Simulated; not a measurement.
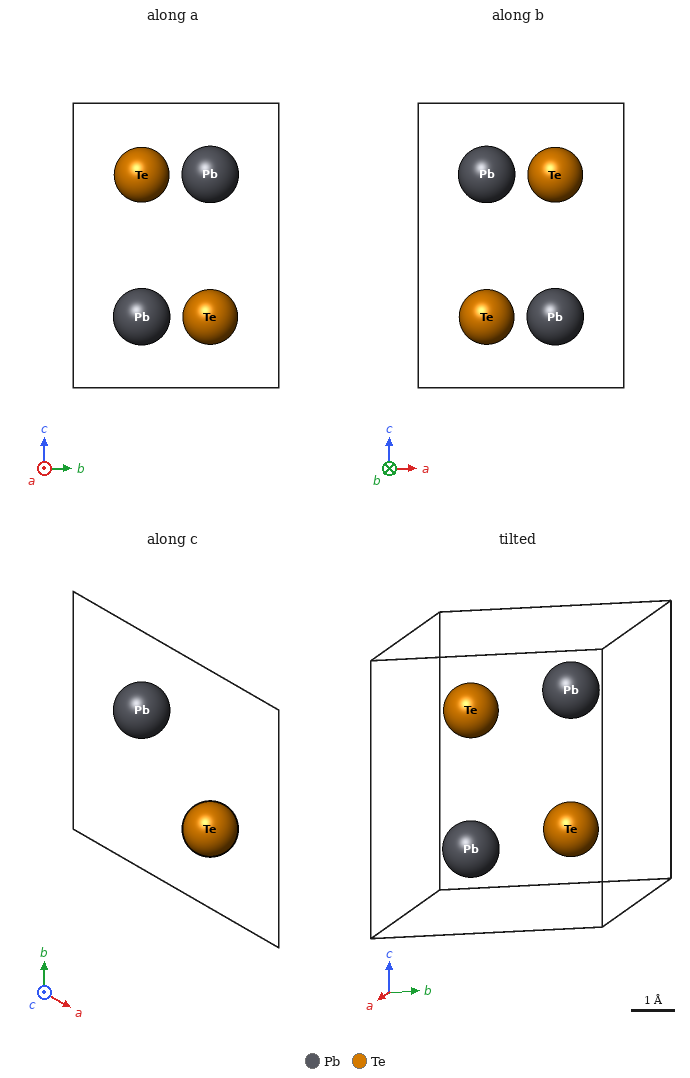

A spheres-only rendering, viewed along the a axis, along the b axis, along the c axis and slightly off an axis. The outline marks the unit cell.

Lattice parameters: a = 5.530 Å, b = 5.530 Å, c = 6.621 Å, α = 90.00°, β = 90.00°, γ = 120.00°. Put a along x and b in the xy plane.

### Convert the drawing into a POSCAR file, with free fractional coordinates to two decimals.

```
Pb Te
1.0
     5.530    0.000    0.000
    -2.765    4.789    0.000
     0.000    0.000    6.621
Pb Te
2 2
Direct
  0.33 0.67 0.75
  0.67 0.33 0.25
  0.33 0.67 0.25
  0.67 0.33 0.75
```

Source of the structure: a structure type filled with these elements by a generator (whether the compound takes this form wasn't checked). The structure drawn was relaxed with DFT, PBE, plane waves, PAW.

Timing: the PBE relaxation behind this (4 atoms in its input) took 1.8 min (wall time) on 2 threads of Arm Neoverse V1, with a peak memory of 0.46 GiB. The host was shared, and the program was a development build.
